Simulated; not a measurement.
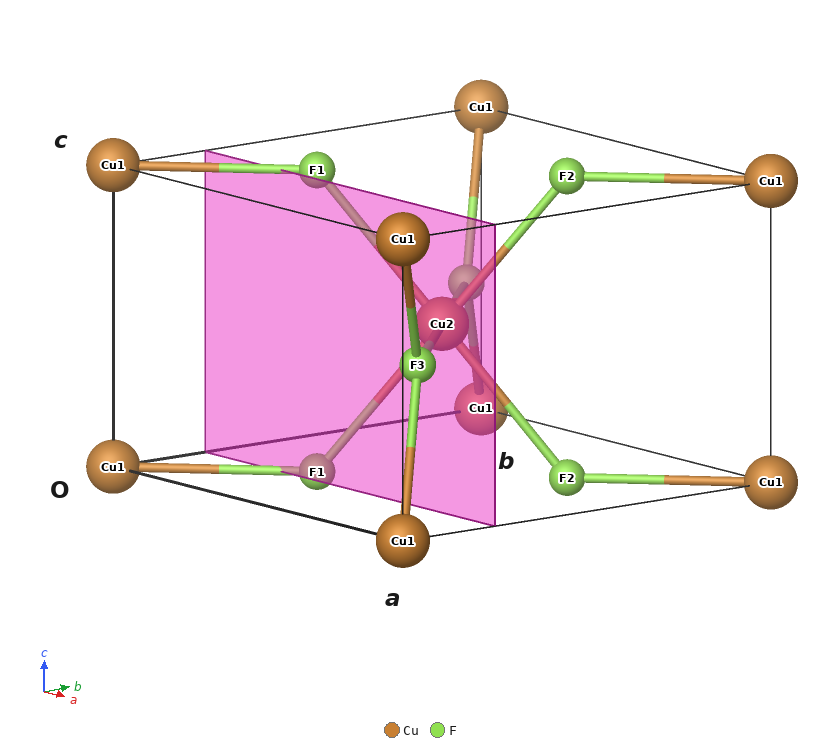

For CuF2, coordinates from a relaxation (final pressure about -2.6 GPa) with DFT, PAW plane waves, pbe; the starting structure was generated, so it need not be a known form of this composition: the shaded plane is a symmetry element of the crystal. Symmetry computed with spglib at a tolerance of 0.002 Å; standard conventional cell.

a = 4.814 Å, b = 4.814 Å, c = 3.165 Å, α = 90.00°, β = 90.00°, γ = 90.00°.

| atom | x | y | z |
| --- | --- | --- | --- |
| Cu1 | 0.0000 | 0.0000 | 0.0000 |
| Cu2 | 0.5000 | 0.5000 | 0.5000 |
| F1 | 0.3098 | 0.3098 | 0.0000 |
| F2 | 0.6902 | 0.6902 | 0.0000 |
| F3 | 0.8098 | 0.1902 | 0.5000 |
| F4 | 0.1902 | 0.8098 | 0.5000 |

Q: Is it a mirror or a glide plane, and what is the operation?

A: It is a glide plane with glide vector (1/2, 0, 1/2), parallel to (0 1 0), through (1/2, 1/4, 1/2): x, y, z → x+1/2, −y+1/2, z+1/2.

Q: Onto which atom does it carry each atom (up to whole multiples of a, b and c)?

A: Cu1 → Cu2, Cu2 → Cu1, F1 → F3, F2 → F4, F3 → F1, F4 → F2.

Time and hardware: the run behind this (6 atoms in its input) took 67 s of wall time on 2 threads of Intel Xeon Platinum 8259CL (Skylake/Cascade Lake), with a peak memory of 0.46 GiB. The host was shared, and the program was a development build.
